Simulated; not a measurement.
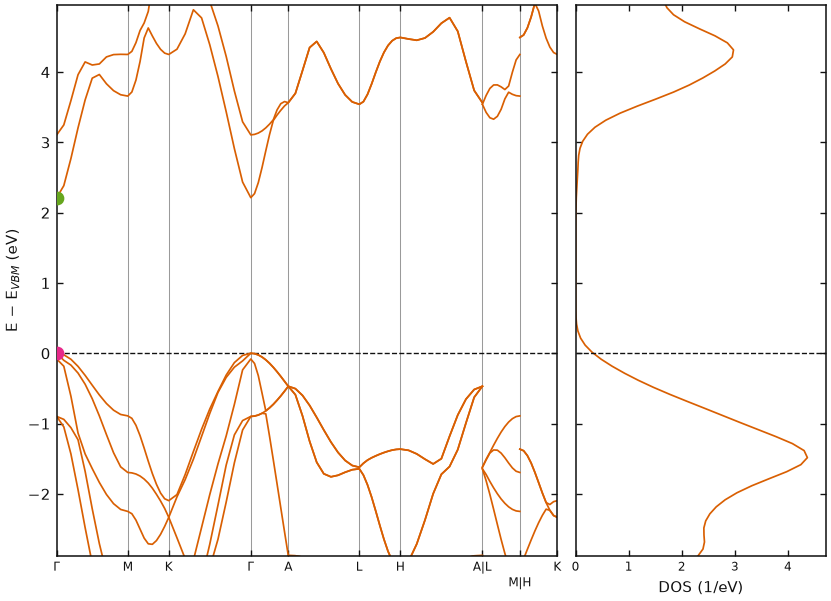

What does this figure show?

Band structure and density of states of wurtzite ZnS, space group P6_3mc, 4 atoms in the cell, relaxed with r2SCAN (a = 3.805 Å, c = 6.244 Å (hexagonal axes)). Computed with an electronic-structure code: PBE, built-in PAW set, no spin polarisation, no spin-orbit coupling, 12×12×4 k mesh, 420 eV cutoff. Energies are counted from the top of the valence band. The DOS curve is built from the levels of the k mesh with Gaussians 0.55 eV wide, which also blur the band edges; ripples of that width can come from the mesh.

The bands leave a gap. The gap along this path is 2.21 eV and direct: both edges lie at Γ. Two bands meet at the valence-band top at Γ: it is doubly degenerate (spin aside). The next level lies only 0.08 eV lower. The direct gaps are 5.86 eV at H, 2.21 eV at Γ and 6.35 eV at K. Within the window shown, the tallest peak of the filled states lies 1.5 eV under the valence-band top, at about 4.4 states per eV and cell.

LDA, GGA and most meta-GGA functionals understate gaps. The usual form of ZnS is zincblende, though both occur.

Cost: the PBE band structure behind this (4 atoms in its input) took 9.3 s on 2 threads of Arm Neoverse V1. The command was `dft run input.yaml --threads 2 --pin off --max-ram 2211MiB --backend cpu --events-out ev --progress --plain --runs-dir out`. The host was shared, and the program was a development build.
